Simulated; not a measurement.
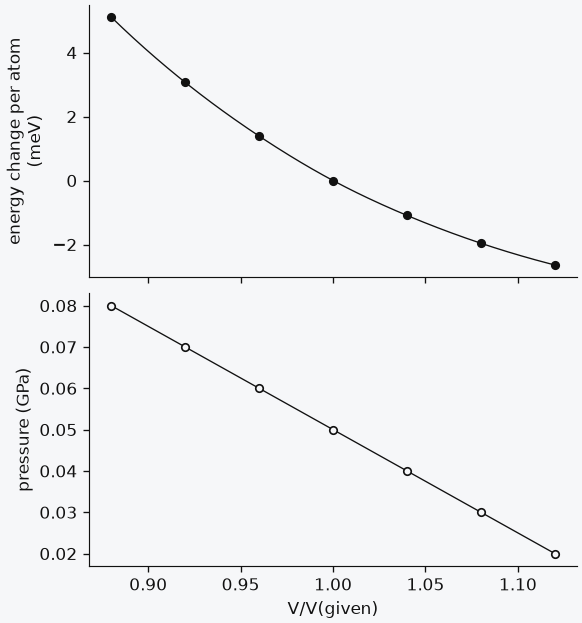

Plotted: energy change per atom and pressure against V/V(given) for Hg, space group Fm-3m (No. 225).

Cell as given: a = 5.358 Å, b = 5.358 Å, c = 5.358 Å, α = 60.00°, β = 60.00°, γ = 60.00°; 1 atom.

Computed with an electronic-structure code: plane-wave DFT, scalar-relativistic PAW made under PBE with cores redone for the functional, no dispersion; the given relaxed cell is scaled uniformly, energy at zero smearing counts from the unscaled cell, pressure at the given Fermi-Dirac smearing is positive in compression. Level: revPBE, no spin polarisation.

| setting | value |
| --- | --- |
| wave cutoff | 420 eV |
| smearing width | 0.1 eV |
| k mesh | 8×8×8 |

V(given) is 108.76 Å³/atom.

> What does the energy change per atom do across the range?

It falls from 5.11 meV at V/V(given) 0.88 to −2.64 meV at 1.12.

> Read off the course of the pressure.

It falls from 0.08 GPa at V/V(given) 0.88 to 0.02 GPa at 1.12.

Caveats: no dispersion: the cell expands far past the measured one; the volumes run don't bracket the minimum of the energy, so any equilibrium value is extrapolated.

The computed values:

```
V/V(given)  energy change per atom (meV)  pressure (GPa)
      0.88                          5.11            0.08
      0.92                          3.07            0.07
      0.96                          1.39            0.06
      1.00                          0.00            0.05
      1.04                         -1.09            0.04
      1.08                         -1.96            0.03
      1.12                         -2.64            0.02
```

Run times: 7 timed runs behind this (revPBE equation of state) needed 0.7 to 0.93 s of wall time each (median 0.82 s), on 2 threads of Intel Xeon Platinum 8559C (Emerald Rapids). The hosts were shared, and the program was a development build.
